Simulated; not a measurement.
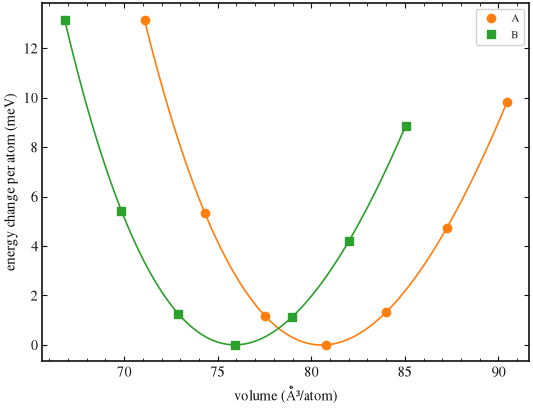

The figure compares two calculations of the energy against volume, each curve from its own zero. The first is for K, space group P6_3/mmc (No. 194).

The cell holds 2 atoms.

Calculation: plane-wave DFT, scalar-relativistic PAW made under PBE with cores redone for the functional, no dispersion; the given relaxed cell is scaled uniformly, energy at zero smearing counts from the unscaled cell, pressure at the given Fermi-Dirac smearing is positive in compression. Level: BLYP, no spin polarisation.

- wave cutoff: 420 eV
- smearing width: 0.1 eV
- k mesh: 9×9×5

In the second, the level changes from BLYP to RPBE, each curve being scaled from that level's own relaxed cell.

### Which of A and B is the second calculation, and what did the change do?

A. The equilibrium volume rises from 75.92 to 80.57 Å³/atom (+6.1 %) and the bulk modulus hardly changes (3.13 and 3.11 GPa).

V0 and the bulk modulus come from third-order Birch–Murnaghan fits.

Wall time of the runs with 2 atoms in the input: RPBE equation of state (7 runs), 1.5 to 2.5 s each; BLYP equation of state (7 runs), 2 to 3.7 s each. They ran on 2 threads (processor not recorded). This isn't a like-for-like benchmark. The program was a development build.
